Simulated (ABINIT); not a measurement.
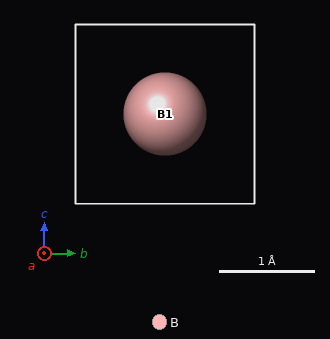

**Figure 1.** The structure as given in the input (ball-and-stick view of the cell of the calculation, along the a axis; atoms are numbered from 1 in the order of the input).

# Run report: B, optical-spectrum calculation

System: B (Pm-3m, 1 atom in the cell).
Method: Kohn-Sham DFT of a periodic cell, PBEsol, PseudoDojo NC SR PBEsol v0.4.1 standard, no spin polarisation (ABINIT 10.8.3).

The structure was built on a prototype by a generator; it need not be a known phase.

Log:
```
.Version 10.8.3 of ABINIT
 DATASET    1 : space group Pm -3 m (#221); Bravais cP (primitive cubic)
================================================================================
 Values of the parameters that define the memory need for DATASET  1.
     intxc =       0    ionmov =       0      iscf =       7    lmnmax =       4
     lnmax =       4     mgfft =      20  mpssoang =       2    mqgrid =    3001
     natom =       1  nloc_mem =       1    nspden =       1   nspinor =       1
    nsppol =       1      nsym =      48    n1xccc =    2501    ntypat =       1
    occopt =       3   xclevel =       2
       mpw =         517          nfft =        8000          nkpt =         120
================================================================================
================================================================================

 DATASET    2 : space group Pm -3 m (#221); Bravais cP (primitive cubic)
================================================================================
 Values of the parameters that define the memory need for DATASET  2.
     intxc =       0    ionmov =       0      iscf =      -3    lmnmax =       4
     lnmax =       4     mgfft =      20  mpssoang =       2    mqgrid =    3001
     natom =       1  nloc_mem =       1    nspden =       1   nspinor =       1
    nsppol =       1      nsym =      48    n1xccc =    2501    ntypat =       1
    occopt =       3   xclevel =       2
       mpw =         517          nfft =        8000          nkpt =         120
================================================================================
================================================================================

 DATASET    3 : space group Pm -3 m (#221); Bravais cP (primitive cubic)
================================================================================
 Values of the parameters that define the memory need for DATASET  3.
     intxc =       0    ionmov =       0      iscf =       7    lmnmax =       4
     lnmax =       4     mgfft =      20  mpssoang =       2    mqgrid =    3001
     natom =       1  nloc_mem =       1    nspden =       1   nspinor =       1
    nsppol =       1      nsym =      48    n1xccc =    2501    ntypat =       1
    occopt =       3   xclevel =       2
       mpw =         517          nfft =        8000          nkpt =         120
================================================================================
================================================================================

--------------------------------------------------------------------------------
------------- Echo of variables that govern the present computation ------------
--------------------------------------------------------------------------------
 -outvars: echo values of preprocessed input variables --------
            acell      3.5625872792E+00  3.5625872792E+00  3.5625872792E+00 Bohr
              amu      1.08110000E+01
             ecut      3.80000000E+01 Hartree
           getden1          0
           getden2          1
           getden3          0
           getwfk1          0
           getwfk2          0
           getwfk3          2
             iscf1          7
             iscf2         -3
             iscf3          7
              ixc     -116133
           jdtset        1    2    3
                       outvar_i_n : Printing only first  50 k-points.
         kptrlatt       16    0    0      0   16    0      0    0   16
          kptrlen      5.70013965E+01
            natom           1
            nband1          6
            nband2         14
            nband3         10
           nbdbuf1          0
           nbdbuf2          4
           nbdbuf3          0
           ndtset           3
            ngfft          20      20      20
             nkpt         120
            nstep1         80
            nstep2        120
            nstep3         80
             nsym          48
           ntypat           1
                       prtocc : prtvol=0, do not print more k-points.
                       prtocc : prtvol=0, do not print more k-points.
                       prtocc : prtvol=0, do not print more k-points.
           occopt           3
        optdriver1          0
        optdriver2          0
        optdriver3          8
           prtden1          1
           prtden2          0
           prtden3          1
        prtebands           0
           prteig           0
           prtevk1          0
           prtevk2          0
           prtevk3          1
            prtwf1          0
            prtwf2          1
            prtwf3          1
           shiftk      5.00000000E-01  5.00000000E-01  5.00000000E-01
          spgroup         221
           tolvrs1     1.00000000E-12
           tolvrs2     0.00000000E+00
           tolvrs3     0.00000000E+00
           tolwfr1     0.00000000E+00
           tolwfr2     1.00000000E-12
           tolwfr3     0.00000000E+00
           tsmear      1.83746611E-03 Hartree
            typat      1
         wfk_task1          0
         wfk_task2          0
         wfk_task3          7
                       outvars : Printing only first  50 k-points.
           xangst      9.4261999936E-01  9.4261999936E-01  9.4261999936E-01
            xcart      1.7812936396E+00  1.7812936396E+00  1.7812936396E+00
             xred      5.0000000000E-01  5.0000000000E-01  5.0000000000E-01
            znucl        5.00000

================================================================================

 chkinp: Checking input parameters for consistency, jdtset=   1.

 chkinp: Checking input parameters for consistency, jdtset=   2.

 chkinp: Checking input parameters for consistency, jdtset=   3.

================================================================================
== DATASET  1 ==================================================================

--- !DatasetInfo
iteration_state: {dtset: 1, }
dimensions: {natom: 1, nkpt: 120, mband: 6, nsppol: 1, nspinor: 1, nspden: 1, mpw: 517, }
cutoff_energies: {ecut:  38.0, pawecutdg:  -1.0, }
electrons: {nelect:   3.00000000E+00, charge:   0.00000000E+00, occopt:   3.00000000E+00, tsmear:   1.83746611E-03, }
meta: {optdriver: 0, ionmov: 0, optcell: 0, iscf: 7, paral_kgb: 0, }
...

 Real(R)+Recip(G) space primitive vectors, cartesian coordinates (Bohr,Bohr^-1):
 R(1)=  3.5625873  0.0000000  0.0000000  G(1)=  0.2806949  0.0000000  0.0000000
 R(2)=  0.0000000  3.5625873  0.0000000  G(2)=  0.0000000  0.2806949  0.0000000
 R(3)=  0.0000000  0.0000000  3.5625873  G(3)=  0.0000000  0.0000000  0.2806949
 Unit cell volume ucvol=  4.5216458E+01 bohr^3
 Angles (23,13,12)=  9.00000000E+01  9.00000000E+01  9.00000000E+01 degrees

 getcut: wavevector=  0.0000  0.0000  0.0000  ngfft=  20  20  20
         ecut(hartree)=     38.000   => boxcut(ratio)=   2.02305

--- Pseudopotential description ------------------------------------------------
- pspini: atom type   1  psp file is ./B.upf
   5.00000   3.00000  180301                  znucl, zion, pspdat
12 -116133 1 -1 1534                          pspcod,pspxc,lmax,lloc,mmax
     nproj     2     2

   9.60463528E+00                                ecore*ucvol(ha*bohr**3)
--------------------------------------------------------------------------------

================================================================================

--- !BeginCycle
iteration_state: {dtset: 1, }
solver: {iscf: 7, nstep: 80, nline: 4, wfoptalg: 0, }
tolerances: {tolvrs: 1.00E-12, }
...

     iter   Etot(hartree)      deltaE(h)  residm     vres2
 ETOT  1  -2.8944505469597    -2.894E+00 1.114E-01 3.500E-01
 ETOT  2  -2.8975152501445    -3.065E-03 1.417E-02 3.794E-03
 ETOT  3  -2.8975159486345    -6.985E-07 4.720E-04 7.782E-06
 ETOT  4  -2.8975159494321    -7.976E-10 5.708E-04 5.180E-08
 ETOT  5  -2.8975159494374    -5.301E-12 1.027E-04 7.285E-11
 ETOT  6  -2.8975159494374    -1.465E-14 4.372E-04 1.789E-13

 At SCF step    6       vres2   =  1.79E-13 < tolvrs=  1.00E-12 =>converged.

 Cartesian components of stress tensor (hartree/bohr^3)
  sigma(1 1)=  6.59378704E-05  sigma(3 2)=  0.00000000E+00
  sigma(2 2)=  6.59378704E-05  sigma(3 1)=  0.00000000E+00
  sigma(3 3)=  6.59378704E-05  sigma(2 1)=  0.00000000E+00

--- !ResultsGS
iteration_state: {dtset: 1, }
comment   : Summary of ground state results
lattice_vectors:
- [  3.5625873,   0.0000000,   0.0000000, ]
- [  0.0000000,   3.5625873,   0.0000000, ]
- [  0.0000000,   0.0000000,   3.5625873, ]
lattice_lengths: [   3.56259,    3.56259,    3.56259, ]
lattice_angles: [ 90.000,  90.000,  90.000, ] # degrees, (23, 13, 12)
lattice_volume:   4.5216458E+01
convergence: {deltae: -1.465E-14, res2:  1.789E-13, residm:  4.372E-04, diffor: null, }
etotal    :  -2.89751595E+00
entropy   :   0.00000000E+00
fermie    :   3.14050922E-01
cartesian_stress_tensor: # hartree/bohr^3
- [  6.59378704E-05,   0.00000000E+00,   0.00000000E+00, ]
- [  0.00000000E+00,   6.59378704E-05,   0.00000000E+00, ]
- [  0.00000000E+00,   0.00000000E+00,   6.59378704E-05, ]
pressure_GPa:  -1.9400E+00
xred      :
- [  5.0000E-01,   5.0000E-01,   5.0000E-01,  B]
cartesian_forces: # hartree/bohr
- [ -0.00000000E+00,  -0.00000000E+00,  -0.00000000E+00, ]
force_length_stats: {min:   0.00000000E+00, max:   0.00000000E+00, mean:   0.00000000E+00, }
...

 Integrated electronic density in atomic spheres:
 ------------------------------------------------
 Atom  Sphere_radius  Integrated_density
    1        2.00000          2.60854438
================================================================================

 ----iterations are completed or convergence reached----

 Mean square residual over all n,k,spin=   97.785E-08; max=  43.715E-05
 reduced coordinates (array xred) for    1 atoms
       0.500000000000      0.500000000000      0.500000000000
 rms dE/dt=  0.0000E+00; max dE/dt=  0.0000E+00; dE/dt below (all hartree)
    1       0.000000000000      0.000000000000      0.000000000000

 cartesian coordinates (angstrom) at end:
    1      0.94261999936330     0.94261999936330     0.94261999936330

 cartesian forces (hartree/bohr) at end:
    1     -0.00000000000000    -0.00000000000000    -0.00000000000000
 frms,max,avg= 0.0000000E+00 0.0000000E+00   0.000E+00  0.000E+00  0.000E+00 h/b

 cartesian forces (eV/Angstrom) at end:
    1     -0.00000000000000    -0.00000000000000    -0.00000000000000
 frms,max,avg= 0.0000000E+00 0.0000000E+00   0.000E+00  0.000E+00  0.000E+00 e/A
 length scales=  3.562587279200  3.562587279200  3.562587279200 bohr
              =  1.885239998727  1.885239998727  1.885239998727 angstroms
 Fermi (or HOMO) energy (hartree) =   0.31405   Average Vxc (hartree)=  -0.45875
 Eigenvalues (hartree) for nkpt= 120  k points:
 kpt#   1, nband=  6, wtk=  0.00195, kpt=  0.0313  0.0313  0.0313 (reduced coord)
  -0.26457    0.79536    0.79536    0.81217    1.22571    1.22571
      occupation numbers for kpt#   1
   2.00000    0.00000    0.00000    0.00000    0.00000    0.00000
 prteigrs : prtvol=0 or 1, do not print more k-points.

--- !EnergyTerms
iteration_state     : {dtset: 1, }
comment             : Components of total free energy in Hartree
kinetic             :  1.92457264729040E+00
hartree             :  3.62740682144662E-02
xc                  : -1.20063337100402E+00
Ewald energy        : -3.58386690824592E+00
psp_core            :  2.12414587941213E-01
local_psp           : -3.84015045566289E-01
non_local_psp       :  9.78408454671266E-02
internal            : -2.89741317590302E+00
'-kT*entropy'       : -1.02773534397697E-04
total_energy        : -2.89751594943741E+00
total_energy_eV     : -7.88454256540318E+01
band_energy         :  2.87326578745105E-01
...

 Cartesian components of stress tensor (hartree/bohr^3)
  sigma(1 1)=  6.59378704E-05  sigma(3 2)=  0.00000000E+00
  sigma(2 2)=  6.59378704E-05  sigma(3 1)=  0.00000000E+00
  sigma(3 3)=  6.59378704E-05  sigma(2 1)=  0.00000000E+00

-Cartesian components of stress tensor (GPa)         [Pressure= -1.9400E+00 GPa]
- sigma(1 1)=  1.93995912E+00  sigma(3 2)=  0.00000000E+00
- sigma(2 2)=  1.93995912E+00  sigma(3 1)=  0.00000000E+00
- sigma(3 3)=  1.93995912E+00  sigma(2 1)=  0.00000000E+00

================================================================================
== DATASET  2 ==================================================================

--- !DatasetInfo
iteration_state: {dtset: 2, }
dimensions: {natom: 1, nkpt: 120, mband: 14, nsppol: 1, nspinor: 1, nspden: 1, mpw: 517, }
cutoff_energies: {ecut:  38.0, pawecutdg:  -1.0, }
electrons: {nelect:   3.00000000E+00, charge:   0.00000000E+00, occopt:   3.00000000E+00, tsmear:   1.83746611E-03, }
meta: {optdriver: 0, ionmov: 0, optcell: 0, iscf: -3, paral_kgb: 0, }
...

 mkfilename : getden/=0, take file _DEN from output of DATASET   1.

 Real(R)+Recip(G) space primitive vectors, cartesian coordinates (Bohr,Bohr^-1):
 R(1)=  3.5625873  0.0000000  0.0000000  G(1)=  0.2806949  0.0000000  0.0000000
 R(2)=  0.0000000  3.5625873  0.0000000  G(2)=  0.0000000  0.2806949  0.0000000
 R(3)=  0.0000000  0.0000000  3.5625873  G(3)=  0.0000000  0.0000000  0.2806949
 Unit cell volume ucvol=  4.5216458E+01 bohr^3
 Angles (23,13,12)=  9.00000000E+01  9.00000000E+01  9.00000000E+01 degrees

 getcut: wavevector=  0.0000  0.0000  0.0000  ngfft=  20  20  20
         ecut(hartree)=     38.000   => boxcut(ratio)=   2.02305
--------------------------------------------------------------------------------

================================================================================

--- !BeginCycle
iteration_state: {dtset: 2, }
solver: {iscf: -3, nstep: 120, nline: 4, wfoptalg: 0, }
tolerances: {tolwfr: 1.00E-12, }
...

     iter   Etot(hartree)      deltaE(h)  residm     vres2
 Non-SCF case, kpt    1 (  0.03125  0.03125  0.03125), residuals and eigenvalues=
  5.38E-14  5.60E-13  1.37E-13  2.01E-14  2.32E-13  3.30E-13  1.49E-13  7.84E-13
  3.10E-13  7.32E-13  9.75E-09  5.76E-08  6.20E-05  4.51E-06
 -2.6457E-01  7.9536E-01  7.9536E-01  8.1217E-01  1.2257E+00  1.2257E+00
  1.5206E+00  2.2407E+00  2.2549E+00  2.2549E+00  2.5715E+00  2.5715E+00
  2.6757E+00  2.7261E+00
 prteigrs : prtvol=0 or 1, do not print more k-points.

--- !ResultsGS
iteration_state: {dtset: 2, }
comment   : Summary of ground state results
lattice_vectors:
- [  3.5625873,   0.0000000,   0.0000000, ]
- [  0.0000000,   3.5625873,   0.0000000, ]
- [  0.0000000,   0.0000000,   3.5625873, ]
lattice_lengths: [   3.56259,    3.56259,    3.56259, ]
lattice_angles: [ 90.000,  90.000,  90.000, ] # degrees, (23, 13, 12)
lattice_volume:   4.5216458E+01
convergence: {deltae:  0.000E+00, res2:  0.000E+00, residm:  9.988E-13, diffor:  0.000E+00, }
etotal    :  -2.89751595E+00
entropy   :   0.00000000E+00
fermie    :   3.14050922E-01
cartesian_stress_tensor: null
pressure_GPa: null
xred      :
- [  5.0000E-01,   5.0000E-01,   5.0000E-01,  B]
cartesian_forces: null
force_length_stats: {min: null, max: null, mean: null, }
...

 Integrated electronic density in atomic spheres:
 ------------------------------------------------
 Atom  Sphere_radius  Integrated_density
    1        2.00000          2.60854438
================================================================================

 ----iterations are completed or convergence reached----

 Mean square residual over all n,k,spin=   29.631E-14; max=  99.877E-14
 reduced coordinates (array xred) for    1 atoms
       0.500000000000      0.500000000000      0.500000000000

 cartesian coordinates (angstrom) at end:
    1      0.94261999936330     0.94261999936330     0.94261999936330
 length scales=  3.562587279200  3.562587279200  3.562587279200 bohr
              =  1.885239998727  1.885239998727  1.885239998727 angstroms
 Eigenvalues (hartree) for nkpt= 120  k points:
 kpt#   1, nband= 14, wtk=  0.00195, kpt=  0.0313  0.0313  0.0313 (reduced coord)
  -0.26457    0.79536    0.79536    0.81217    1.22571    1.22571    1.52061    2.24070
   2.25490    2.25490    2.57151    2.57151    2.67568    2.72608
      occupation numbers for kpt#   1
   2.00000    0.00000    0.00000    0.00000    0.00000    0.00000    0.00000    0.00000
   0.00000    0.00000    0.00000    0.00000    0.00000    0.00000
 prteigrs : prtvol=0 or 1, do not print more k-points.

--- !EnergyTerms
iteration_state     : {dtset: 2, }
comment             : Components of total free energy in Hartree
kinetic             :  1.92457263859921E+00
hartree             :  3.62740682144662E-02
xc                  : -1.20063337100402E+00
Ewald energy        : -3.58386690824592E+00
psp_core            :  2.12414587941213E-01
local_psp           : -3.84015045566289E-01
non_local_psp       :  9.78408512240578E-02
internal            : -2.89741317883727E+00
'-kT*entropy'       : -1.02773534183989E-04
total_energy        : -2.89751595237146E+00
...

--- !EnergyTermsDC
iteration_state     : {dtset: 2, }
comment             : '"Double-counting" decomposition of free energy'
band_energy         :  2.87326578447163E-01
Ewald energy        : -3.58386690824592E+00
psp_core            :  2.12414587941213E-01
xc_dc               :  1.86712565954410E-01
internal            : -2.89741317590313E+00
'-kT*entropy'       : -1.02773534183989E-04
total_energy_dc     : -2.89751594943732E+00
...

================================================================================
== DATASET  3 ==================================================================

--- !DatasetInfo
iteration_state: {dtset: 3, }
dimensions: {natom: 1, nkpt: 120, mband: 10, nsppol: 1, nspinor: 1, nspden: 1, mpw: 517, }
cutoff_energies: {ecut:  38.0, pawecutdg:  -1.0, }
electrons: {nelect:   3.00000000E+00, charge:   0.00000000E+00, occopt:   3.00000000E+00, tsmear:   1.83746611E-03, }
meta: {optdriver: 8, wfk_task: 7, }
...

 mkfilename : getwfk/=0, take file _WFK from output of DATASET   2.

--------------------------------------------------------------------------------

 Computation of velocity matrix elements (DDK)

 Parameters extracted from the Abinit header:
    ecut:     38.0
    nkpt:    4096
    mband:   14
    nsppol:  1
    nspinor: 1
    useylm:  0
    inclvkb: 2
    bmin: 1, bmax: 14
    Computing diagonal and off-diagonal matrix elements
    Between band index bmin: 1, bmax: 14

== END DATASET(S) ==============================================================
================================================================================

 -outvars: echo values of variables after computation  --------
            acell      3.5625872792E+00  3.5625872792E+00  3.5625872792E+00 Bohr
           etotal1    -2.8975159494E+00
           etotal2    -2.8975159494E+00
           etotal3     0.0000000000E+00
            fcart1    -0.0000000000E+00 -0.0000000000E+00 -0.0000000000E+00
            fcart3     0.0000000000E+00  0.0000000000E+00  0.0000000000E+00
           strten1     6.5937870431E-05  6.5937870431E-05  6.5937870431E-05
                       0.0000000000E+00  0.0000000000E+00  0.0000000000E+00
           strten3     0.0000000000E+00  0.0000000000E+00  0.0000000000E+00
                       0.0000000000E+00  0.0000000000E+00  0.0000000000E+00
           xangst      9.4261999936E-01  9.4261999936E-01  9.4261999936E-01
             xred      5.0000000000E-01  5.0000000000E-01  5.0000000000E-01
 Calculation completed.
```

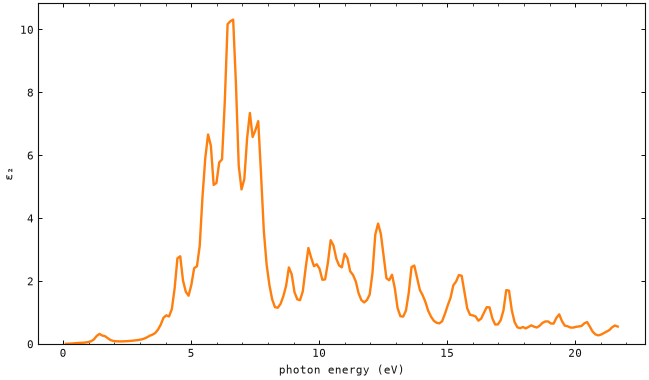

**Figure 2.** Imaginary part of the dielectric function (first component that the program prints). The highest peak, 10.3, lies at 6.64 eV.

The run was set up as follows.

Input file:
```
# Datasets
ndtset 3

# Pseudopotentials
pp_dirpath "./"
pseudos "B.upf"

# Structure
acell 3.5625872792 3.5625872792 3.5625872792
rprim
     1.0000000000     0.0000000000     0.0000000000
     0.0000000000     1.0000000000     0.0000000000
     0.0000000000     0.0000000000     1.0000000000
ntypat 1
znucl 5
natom 1
typat 1
xred
            1/2            1/2            1/2

# Plane-wave basis
ecut 1034.032677 eV

# k points
ngkpt 16 16 16
nshiftk 1
shiftk 0.5 0.5 0.5
istwfk *1

# Exchange and correlation
ixc -116133

# Bands and occupations
occopt 3
tsmear 0.05 eV

# SCF cycle
nstep 80

# Output
iomode 3
prteig 0
prtebands 0

# Dataset 1: ground state
nband1 6
tolvrs1 1.0e-12
prtden1 1
prtwf1 0
kptopt1 1

# Dataset 2: empty bands at fixed density
iscf2 -3
getden2 1
nband2 14
nbdbuf2 4
tolwfr2 1.0e-12
nstep2 120
prtden2 0
kptopt2 1

# Dataset 3: wave functions and velocity matrix elements in the full zone
optdriver3 8
wfk_task3 "wfk_optics_fullbz"
getwfk3 2
nband3 10
kptopt3 1
prtevk3 1
inclvkb3 2
```

File optic.abi:
```
&FILES
 ddkfile_1 = 'runo_DS3_1_EVK.nc',
 ddkfile_2 = 'runo_DS3_2_EVK.nc',
 ddkfile_3 = 'runo_DS3_3_EVK.nc',
 wfkfile = 'runo_DS3_WFK.nc'
/
&PARAMETERS
 broadening = 0.005512,
 domega = 0.002,
 maxomega = 0.8,
 scissor = 0.000000,
 tolerance = 0.002
/
&COMPUTATIONS
 num_lin_comp = 1,
 lin_comp = 11,
 num_nonlin_comp = 0
/
```

Launched with:
```bash
abinit run.abi > log 2>&1
optic optic.abi > optic.log 2>&1
```

Summary:

| quantity | value |
| --- | --- |
| outcome | converged |
| space group (tolerance 0.01 Å) | Pm-3m (221) |
| electrons treated | 3 |
| free energy | −78.8454 eV |
| Fermi energy of the self-consistent step | 8.546 eV |
| pressure | −1.94 GPa |
| largest force (length of the vector) | under 0.001 eV/Å |
| hardware | 1 thread of Arm Neoverse V1, 24 GiB of memory available, shared host |
| wall time | 25 s |
| peak memory | 0.62 GiB |

Remarks:

The settings depart from the standard set-up of this series, which can bear on the numbers. Points of doubt noted for this run: no intraband term.
